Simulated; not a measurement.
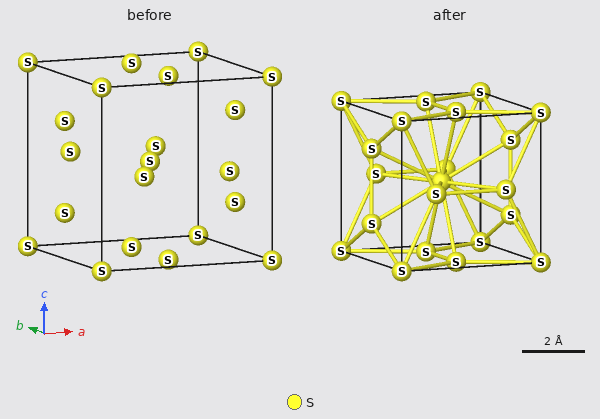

The structure of a crystal of S (built on the beta-tungsten (A15)_223 type) (coarse preliminary run) before (left) and after (right) a relaxation, at one scale.

A ball-and-stick model of the cell of the calculation, seen slightly off an axis.

Case: beta-tungsten (A15) type (Pm-3n, No. 223).

Computed with DFT PBEsol, scalar-relativistic, plane waves, PAW. Set-up: plane-wave cutoff 420 eV; k-point mesh 4 × 4 × 4; occupations gaussian; smearing width 0.1 eV; no spin polarisation; cell and atoms relaxed; force threshold 0.04 eV/Å; at most 70 steps.

> Describe what moved and what it gained.

The atoms keep their places relative to the cell (all moves are under 0.005 Å). The drawn cell changes as follows: a = b = c 6.079 → 4.959 Å (−18.4 %); the volume changes by −45.7 %. Near-neighbour distances that change, for instance: S–S 3.398 → 2.772 Å, S–S 3.039 → 2.479 Å. New near contacts form: S–S (3.04 → 2.48 Å). The space group stays Pm-3n (No. 223). Over 5 accepted moves (6 points after the start) the energy falls by 1013 meV per atom. All forces vanish by symmetry, so only the cell relaxes. Pressure: −13.98 GPa at the start and 0.00 GPa at the end. The SCF was repeated once at an unchanged geometry on a basis and grid sized afresh for the cell, which shifted the energy by 0.4 meV per atom at most. The run took roughly 30 core-seconds on a shared host.
